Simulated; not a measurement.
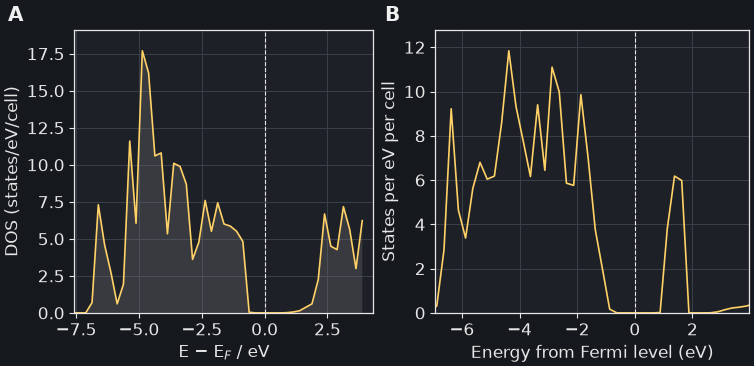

Two computed total densities of states (energies from the Fermi level, put mid-gap where there is a gap).

Q: Match each plot to its system.
1. PdF$_{2}$, space group P4_2/mnm (No. 136), 6 atoms in the cell; PBE+U, the program
2. AlAgS$_{2}$, space group I-42d (No. 122), 8 atoms in the cell, a structure borrowed from another compound; PBEsol, the program

A: A is 2 (AlAgS$_{2}$: gap 1.3 eV, 8 atoms in the cell); B is 1 (PdF$_{2}$: gap 1.8 eV, 6 atoms in the cell).

Cost: of two timed runs behind this (inputs of 6 to 8 atoms), the shorter took 1.9 min of wall time and the longer 2.2 min, on one thread (processor not recorded). The program was a development build.
